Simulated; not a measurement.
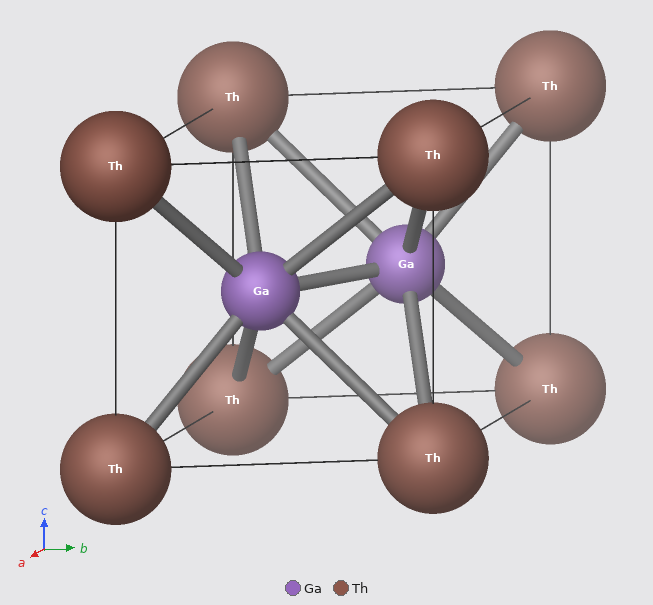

Ball-and-stick representation of a periodic structure, projected slightly off an axis. The simulation cell is drawn as a box.

```yaml
crystal:
  lattice:
    - [4.35485, 0.00000, 0.00000]
    - [-2.17742, 3.77142, 0.00000]
    - [0.00000, 0.00000, 4.22363]
  atoms:
    - { symbol: Ga, position: [0.33330, 0.66670, 0.50000] }
    - { symbol: Ga, position: [0.66660, 0.33330, 0.50000] }
    - { symbol: Th, position: [0.00000, 0.00000, 0.00000] }
```

Level of theory and settings: DFT, PAW plane waves, r2SCAN, an energy cutoff of 500 eV, a 9×9×8 grid in reciprocal space, Fermi-Dirac smearing of 0.1 eV, no spin polarisation.

State the Bader charges by element.

Answer. Th +1.58 e; Ga -0.79 e.

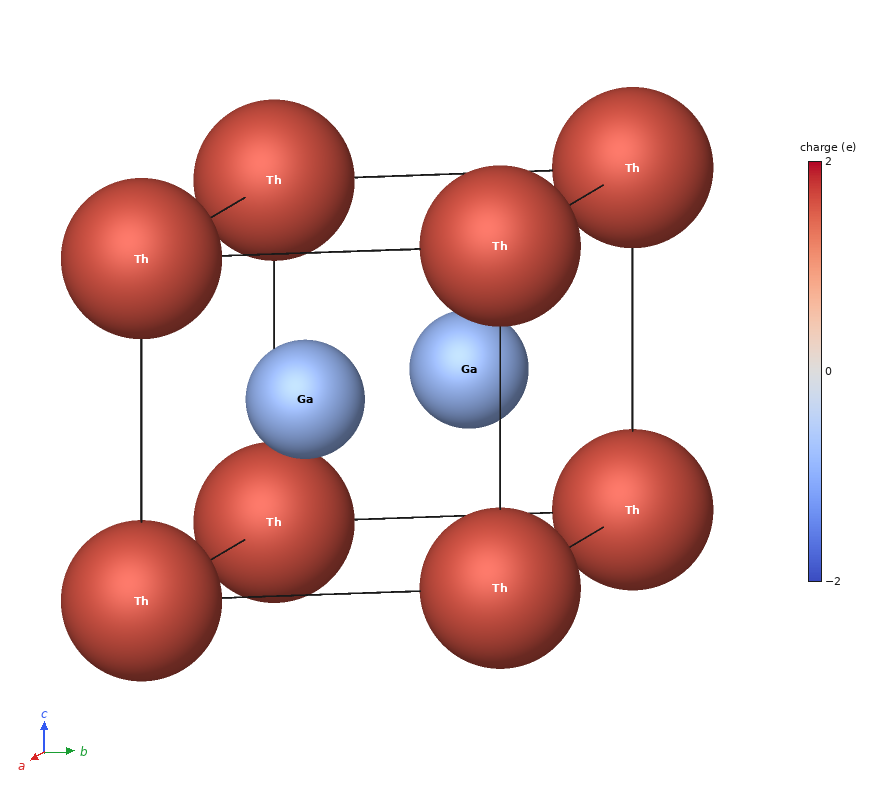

The atoms coloured by those charges.

Origin: a generated cell, made by putting these elements into a known structure type (the compound may or may not exist in this form); unrelaxed. The program was used for an electronic-structure calculation on it.

At this level of theory the cell isn't at rest (stretched, at -4 GPa), so its distances can differ from those at equilibrium, the more so the softer the solid.

Timing: the run behind this (3 atoms in its input) took 30 s (wall time) on one thread (processor not recorded). The program was a development build.
